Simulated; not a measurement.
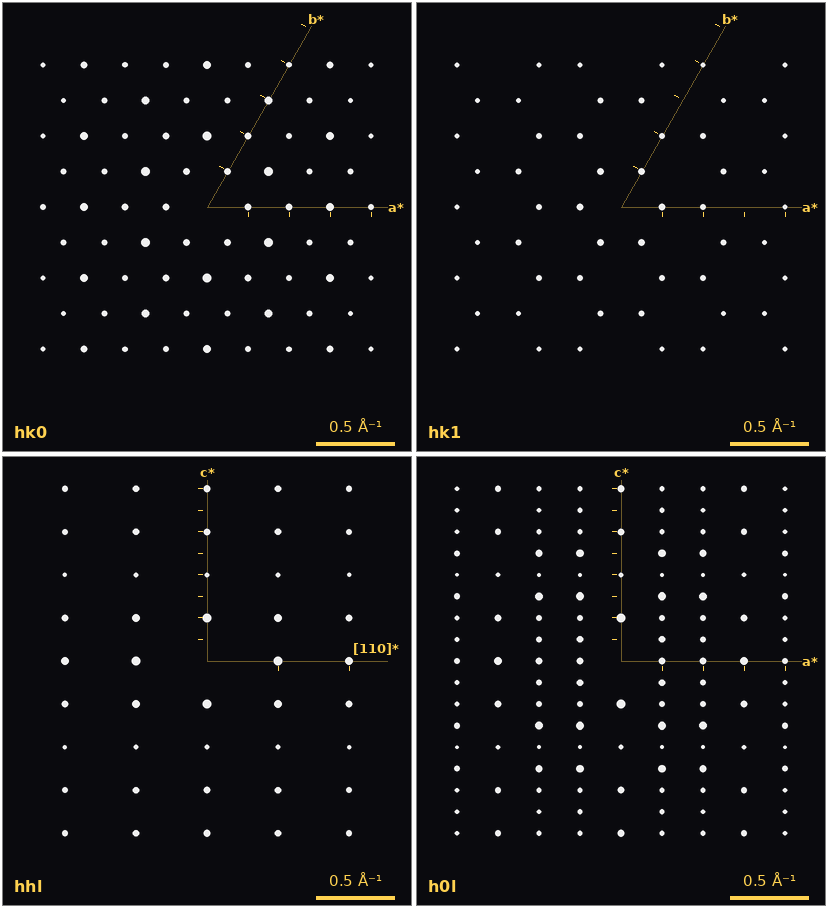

Four undistorted layers of reciprocal space, calculated for a single crystal (X-rays, kinematic |F|², B = 0.5 Å²). Tick marks count the reciprocal lattice steps of the conventional cell along each axis.

The compound is GaSb. Structure: the end point of a relaxation with DFT PBE, scalar-relativistic, plane waves, PAW; the starting structure was generated, so it need not be a known form of this composition.

Q: Read the reciprocal cell and give the direct cell.

A: a* = 0.264, b* = 0.264, c* = 0.139 Å⁻¹, γ* = 60°; the cell is hexagonal with a = 4.38 Å, c = 7.22 Å (hexagonal axes).

Q: Which reflection conditions do the layers show?

A: Reflections are present only under these conditions. hkl: no condition; hk0: no condition; h0l: no condition; hhl: l = 2n; 00l: l = 2n. The lattice is primitive (P). Further gaps, such as 0 3 1, 3 0 1, 3 0 3, come from atoms on special positions, not from the group's general conditions.

Q: Which space groups fit?

A: The intensities have Laue symmetry 6/mmm (the hk0 layer shows 6mm, hk1 shows 6mm). With these conditions the candidates are P6_3mc (No. 186), P-62c (No. 190), P6_3/mmc (No. 194). Diffraction geometry alone does not choose among them; the structure has P6_3mc.

The PBE cell relaxation behind this (4 atoms in its input) took 3 min of wall time on one thread of Arm Neoverse V1, with a peak memory of 0.51 GiB. The command was `dft run input.yaml --threads 1 --pin off --max-ram 2560MiB --backend cpu --events-out ev --progress --plain --runs-dir out`. The host was shared with other jobs. The program was a development build.
